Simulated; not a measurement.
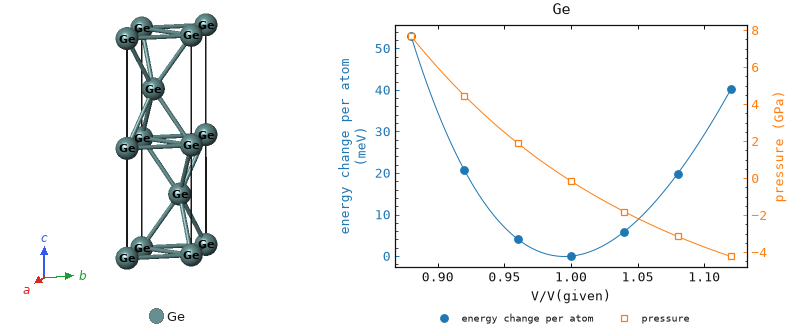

Plotted: energy change per atom and pressure against V/V(given) for Ge, space group P6_3/mmc (No. 194). The conventional cell is drawn beside the plot.

Cell as given: a = 3.123 Å, b = 3.123 Å, c = 10.320 Å, α = 90.00°, β = 90.00°, γ = 120.00°; 4 atoms.

Computed with an electronic-structure code: plane-wave DFT, scalar-relativistic PAW made under PBE with cores redone for the functional, no dispersion; the given relaxed cell is scaled uniformly, energy at zero smearing counts from the unscaled cell, pressure at the given Fermi-Dirac smearing is positive in compression. Level: BLYP, no spin polarisation.

```
       setting    value
   wave cutoff   420 eV
smearing width   0.1 eV
        k mesh  13×13×4
```

V(given) is 21.79 Å³/atom.

### Give the fitted equation-of-state parameters.

A third-order Birch–Murnaghan fit gives V0 = 21.68 Å³/atom, B0 = 46.8 GPa and B′ = 4.5.

### Read off the course of the pressure.

It falls from 7.67 GPa at V/V(given) 0.88 to −4.23 GPa at 1.12, and changes sign near 1.00.

The computed values:

| V/V(given) | energy change per atom (meV) | pressure (GPa) |
| --- | --- | --- |
| 0.88 | 52.90 | 7.67 |
| 0.92 | 20.64 | 4.46 |
| 0.96 | 4.08 | 1.89 |
| 1.00 | 0.00 | −0.16 |
| 1.04 | 5.89 | −1.81 |
| 1.08 | 19.79 | −3.15 |
| 1.12 | 40.16 | −4.23 |

Time and hardware: 7 timed runs behind this (BLYP equation of state; inputs of 4 atoms) needed 1.6 to 2.3 s of wall time each (median 1.8 s), on 2 threads (processor not recorded). The program was a development build.
